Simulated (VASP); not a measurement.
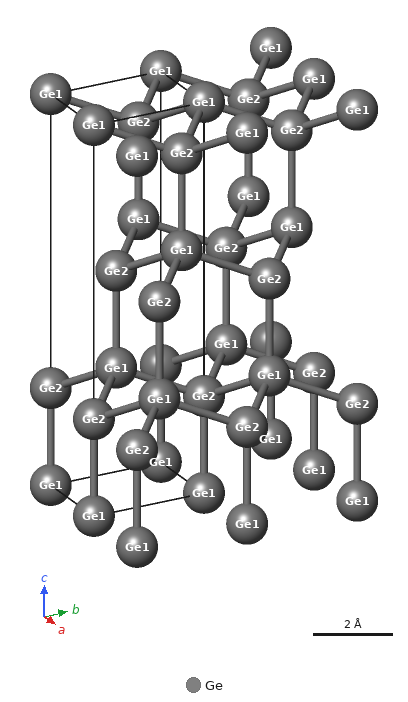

The structure (ball-and-stick view of the cell 3 times as large as that of the calculation, set on its symmetry axes, repeated 2 × 2 × 1, seen slightly off an axis; atoms are numbered from 1 in the order of the input). Near neighbours in the crystal (not all of them lie inside the picture): Ge has 4 Ge at 2.47 to 2.51 Å.

## Mending a single-point calculation on Ge

System: Ge (R-3m, 2 atoms in the cell).
Method of run A: DFT, plane waves, PAW, settings varied from a PBE run (VASP 6.6.1).

The structure was built on a prototype by a generator. The geometry comes from this level: r2SCAN (a point of a series of strains). 

## INCAR, run A
```
ENCUT = 520.000000
SIGMA = 0.020000
EDIFF = 1.00e-07
GGA = PE
PREC = Accurate
IBRION = -1
ISIF = 2
ISMEAR = -1
NBANDS = 21
NSW = 0
LASPH = .TRUE.
LCHARG = .FALSE.
LWAVE = .FALSE.
LREAL = .FALSE.
NELM = 79
ISPIN = 2
MAGMOM = 1.0
```

## KPOINTS, run A
```
KPOINTS created by Atomic Simulation Environment
0
Gamma
8 8 8
0 0 0
```

## POSCAR, run A
```
Ge
 1.0000000000000000
     0.0593852188000000    2.8962587308000001    2.8962587308000001
     2.8962587308000001    0.0593852188000000    2.8962587308000001
     2.8962587308000001    2.8962587308000001    0.0593852188000000
 Ge
   2
Cartesian
  0.0063870492336079  0.0063870492336079  0.0063870492336079
  1.4565886208663927  1.4565886208663927  1.4565886208663927
```

Command:
```bash
mpirun -np 1 vasp_std
```

Hardware: 1 CPU thread, shared host.

## OSZICAR and lines of OUTCAR (run A)
```
[... from OUTCAR:]
                |
|     spin-polarized calculations (ISPIN=2), MAGMOM has to be a list of       |
|     NIONS values. NIONS=2 in your calculation.                              |
|                                                                             |
|       ---->  I REFUSE TO CONTINUE WITH THIS SICK JOB ... BYE!!! <----       |
|                                                                             |
 -----------------------------------------------------------------------------

1
```

> What went wrong, and how is the input to be mended?

Some settings of this run were drawn to be unusual or wrong (NELM = 79; ISPIN = 2; MAGMOM = 1.0). The program refused the input: “ERROR: You have set 1 value(s) for MAGMOM; however for spin-polarized calculations (ISPIN=2), MAGMOM has to be a list of NIONS values. NIONS=2 in your calculation. ----> I REFUSE TO CONTINUE WITH THIS SICK JOB ... BYE!!! <----”

A run of the same system that converges differs from this input as follows (lines with − go, lines with + come):
```diff
+NELM = 120
-NELM = 79
-ISPIN = 2
-MAGMOM = 1.0
```

## OSZICAR and lines of OUTCAR (run B)
```
N       E                     dE             d eps       ncg     rms          rms(c)
DAV:   1     0.187605766549E+03    0.18761E+03   -0.14481E+04  3001   0.359E+03
DAV:   2     0.186534792019E+02   -0.16895E+03   -0.16377E+03  2740   0.614E+02
DAV:   3    -0.817500421121E+01   -0.26828E+02   -0.26671E+02  3130   0.143E+02
DAV:   4    -0.907575120701E+01   -0.90075E+00   -0.90035E+00  3065   0.306E+01
DAV:   5    -0.909101184876E+01   -0.15261E-01   -0.15260E-01  3100   0.437E+00    0.303E+00
DAV:   6    -0.903929884567E+01    0.51713E-01   -0.20406E-02  3195   0.148E+00    0.180E+00
DAV:   7    -0.901219592350E+01    0.27103E-01   -0.46493E-02  3241   0.197E+00    0.147E-01
[...]
DAV:   1     0.131416830263E+04   -0.65380E+04      286
DAV:   2     0.342262186235E+03   -0.97191E+03      252
DAV:   3     0.200918393082E+03   -0.14134E+03      277
DAV:   4     0.196409085864E+03   -0.45093E+01      302
DAV:   5     0.196332086244E+03   -0.77000E-01      277
DAV:   6     0.196329881793E+03   -0.22045E-02      312
DAV:   7     0.196329784194E+03   -0.97599E-04      298
DAV:   8     0.196329780360E+03   -0.38338E-05      312
DAV:   9     0.196329780149E+03   -0.21131E-06      268
DAV:  10     0.196329780137E+03   -0.11777E-07      201
[... from OUTCAR:]
   NELECT =      28.0000    total number of electrons
 E-fermi :   4.5680
  free  energy   TOTEN  =        -9.0140211909 eV
  energy  without entropy=       -9.0138634927  energy(sigma->0) =       -9.01394234
```

## The two runs side by side

```csv
quantity,run A,run B
outcome,refused,converged
free energy per atom (eV),–,−4.5070
gap on the mesh (eV),–,0.00
pressure (GPa),–,0.94
volume per atom (Å³),–,23.55
largest force (eV/Å),–,0.044
SCF iterations,–,13
irreducible k-points,–,65
```
